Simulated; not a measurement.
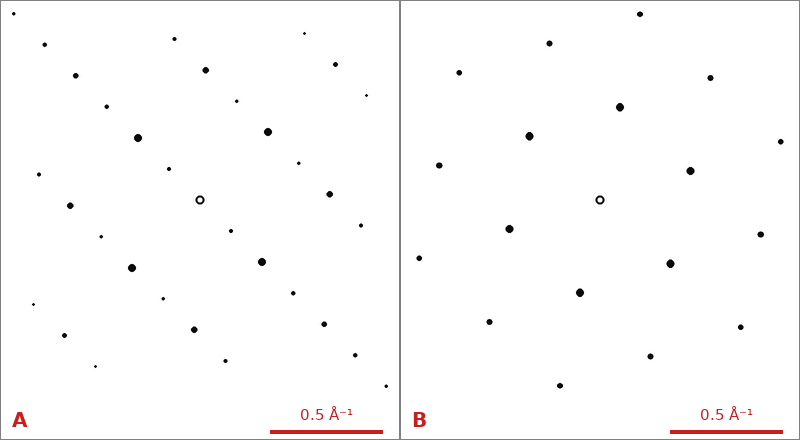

Kinematic electron diffraction patterns (120 kV, B = 0.5 Å², same scale, each along a low-index zone) of two structures of composition Nb, each relaxed at zero pressure with DFT PBE, scalar-relativistic, plane waves, PAW.

The structures (standard cells):
1. Im-3m (No. 229), a = 3.310 Å, 2 atoms; generated start, possibly hypothetical
2. Fmmm (No. 69), a = 3.223 Å, b = 4.638 Å, c = 10.125 Å, 8 atoms; generated start, possibly hypothetical

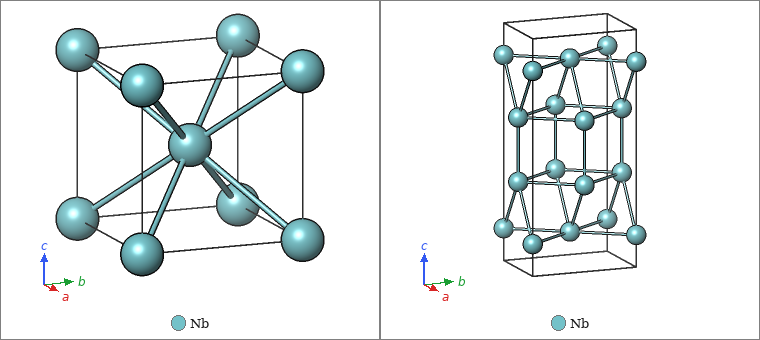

Drawings of the structures 1 to 2, from left to right (each may span several cells).

Which pattern belongs to which structure, and along which zone?

Answer. A is structure 2 along [100]: rectangular net of 0 0 2 at d = 5.06 Å and 0 2 0 at d = 2.32 Å, 90.0° apart. B is structure 1 along [111] or an equivalent direction: hexagonal net of -1 1 0 at d = 2.34 Å and -1 0 1 at d = 2.34 Å, 60.0° apart.

Rank the structures by their computed energy.

Answer. Structure 1 (Im-3m, 18.13 Å³ an atom) is the lowest of these; structure 2 (Fmmm, 18.92 Å³ an atom) lies about 340 meV an atom higher. These are static energies at 0 K; other structures, not shown, may lie lower still.

Cost: of two timed runs behind this (PBE cell relaxation), the shorter took 5.4 s of wall time and the longer 4 min, on 1 to 4 threads (processor not recorded). The program was a development build.
